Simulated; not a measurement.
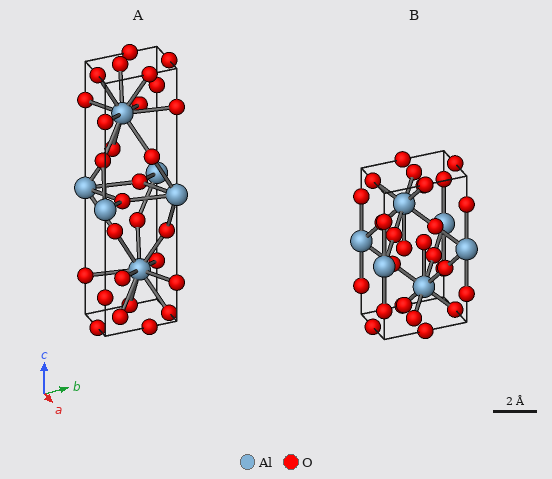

Two geometries of a crystal of AlO₅ (a generated structure, set up in R32) (coarse preliminary run), drawn at one scale. One is the start of a relaxation, the other its converged end. Style: ball-and-stick. Shown: the conventional cell (3 times the calculation's cell), slightly off an axis. Lengths and directions refer to the drawn axes.

Level of theory: DFT PBE, scalar-relativistic, plane waves, PAW. Settings: plane-wave cutoff 420 eV; k-point mesh 6 × 6 × 6; occupations gaussian; smearing width 0.1 eV; collinear spin; cell and atoms relaxed; force threshold 0.04 eV/Å; at most 70 steps.

### Which geometry has the lower energy?

Structure B is the relaxed one. The energy falls by 1257 meV per atom in 16 accepted moves (19 points after the start). The largest force component goes from 0.25 to 0.0015 eV/Å. The pressure goes from −19.77 to 0.06 GPa. At 3 points the geometry stayed and the basis and grid were re-selected for the new cell (energy shift of 30.7 meV per atom at most each time). The largest moves relative to the cell, 0.63 Å, are those of O atoms. Al stays in place. The volume changes by −23.3 %, with a = b 4.565 → 5.258 Å (+15.2 %), c 12.344 → 7.139 Å (−42.2 %). Some distances before and after: Al–O 4.289 → 2.181 Å, O–O 2.649 → 1.813 Å, Al–O 2.503 → 1.929 Å, Al–O 2.641 → 3.042 Å. New near contacts form: Al–O (4.29 → 2.18 Å). The space group (tolerance 0.01 Å) goes from R32 (No. 155) to R-3m (No. 166). Cost: 12 min on 1 thread of Intel(R) Xeon(R) Processor @ 2.50GHz (Skylake/Cascade Lake) (shared host), peak memory 0.47 GiB.
